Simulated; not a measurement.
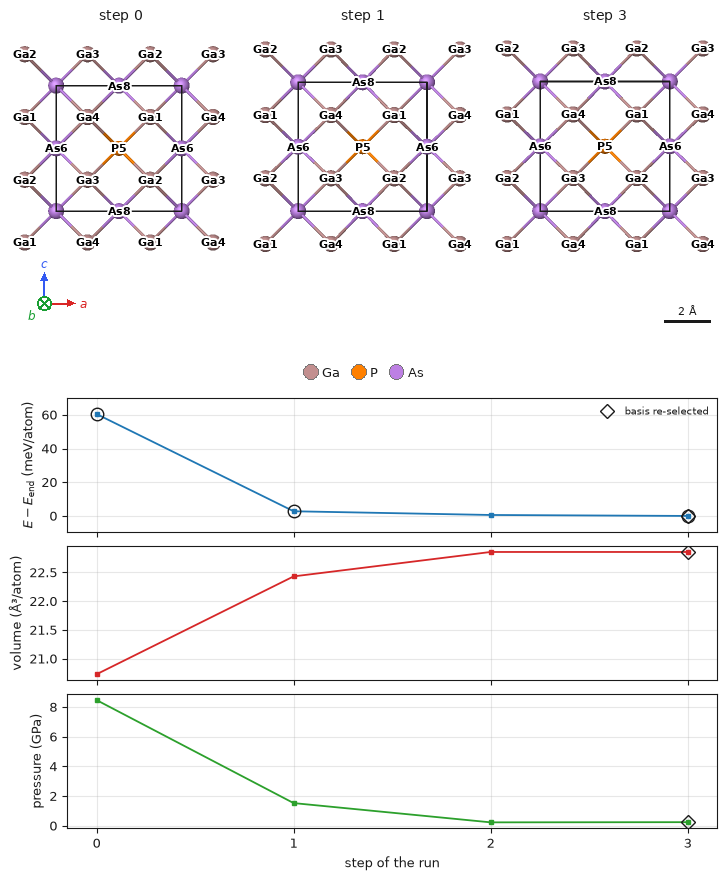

Frames of a relaxation of crystalline Ga$_{4}$As$_{3}$P (a generated structure, set up in P-43m) (coarse preliminary run), marked on the history of the run. The picture is a ball-and-stick view of the cell of the calculation, seen along the b axis.

The calculation used DFT PBE, scalar-relativistic, plane waves, PAW. Set-up: plane-wave cutoff 420 eV; k-point mesh 4 × 4 × 4; occupations gaussian; smearing width 0.1 eV; no spin polarisation; cell and atoms relaxed; force threshold 0.04 eV/Å; at most 70 steps.

Q: What happens along the run?

A: The largest moves relative to the cell, 0.045 Å, are those of Ga atoms. As and P stay in place. The drawn cell changes as follows: a = b = c 5.494 → 5.676 Å (+3.3 %); the volume changes by +10.3 %. Among the contacts that change: As–Ga 2.379 → 2.473 Å, Ga–P 2.379 → 2.413 Å. The space group stays P-43m (No. 215). Over 2 accepted moves (3 points after the start) the energy falls by 60.4 meV per atom. The largest force component goes from 0.41 to 0.0072 eV/Å. Pressure: 8.47 GPa at the start and 0.24 GPa at the end. At 1 point the geometry stayed and the basis and grid were re-selected for the new cell (energy shift of 0.6 meV per atom at most each time). The run took 40 s on 1 thread of Intel(R) Xeon(R) Platinum 8375C CPU @ 2.90GHz (Ice Lake), on a shared host, peak memory 0.51 GiB. Energy changes below include the shifts from bases selected anew. From step 0 to 1: Ga atoms move most (0.05 Å), volume +8.2 %, energy −57.7 meV per atom. From step 1 to 3: volume +1.9 %, energy −2.8 meV per atom.

| step | E − E(0), meV/atom | largest force component, eV/Å | pressure, GPa | volume, Å³/atom | note |
| --- | --- | --- | --- | --- | --- |
| 0 | 0.00 | 0.4099 | 8.47 | 20.730 |  |
| 1 | -57.67 | 0.0051 | 1.53 | 22.432 |  |
| 2 | -59.87 | 0.0070 | 0.23 | 22.856 |  |
| 3 | -60.44 | 0.0072 | 0.24 | 22.856 | same geometry, new basis |
